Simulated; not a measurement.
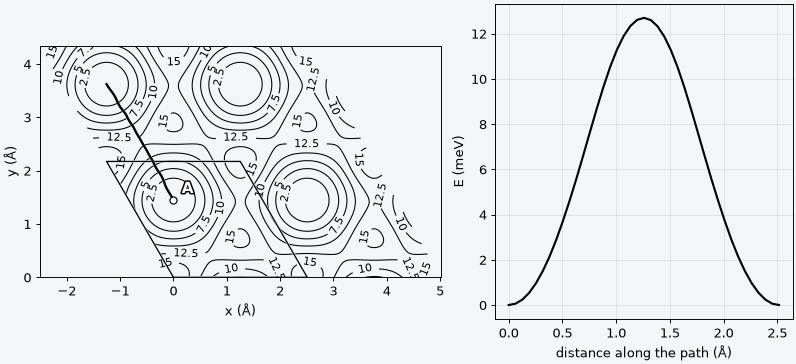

Se on a two-dimensional sheet of BN of the honeycomb type (8 atoms of substrate and one adsorbate in a 2 × 2 cell). Se is moved over the surface cell; relaxed at each place: the height of the adsorbate's atoms; substrate rigid; the origin of the map has the adsorbate above B1. Places are given modulo a cell vector. The map is drawn in real space over the plane of the surface. The grid has 6 × 6 points; 10 points were computed and 26 follow by symmetry. Places are given in fractions of the 1 × 1 surface cell. Energies: meV, counted from the lowest grid point. Theory: DFT PBE+D3(BJ), scalar-relativistic, plane waves, PAW. Settings: cutoff 420 eV, k-mesh 6×6×1, gaussian smearing 0.05 eV, spin-polarised.

In the figure: contour lines labelled in meV, a line along the lowest path, the outline of one cell of the 2 × 2 shown, the energy along the path at the right, the start A. Between grid points the surface is interpolated.

Question: Describe the path and its barrier.

Answer: The easiest path leads from the well at the top site over a surface N atom, (2/6, 4/6) of the cell vectors to its copy one period on. Its highest point lies about 13 meV above the bottom of the first well on the interpolated surface, at (2/6, 1/6) of the cell vectors [nearest 1 B at 3.23 Å]. This is the barrier on the constrained surface; relaxing the other coordinates would change it.

PAW datasets: the set soft_1.

The run behind this (9 atoms in its input) took 70 min (wall time) on one thread of Arm Neoverse N1. Launch command: `dft run input.yaml --threads 1 --pin off --max-ram 3072MiB --backend cpu --events-out ev --progress --plain --runs-dir out`. The host was shared with other jobs. The program was a development build.
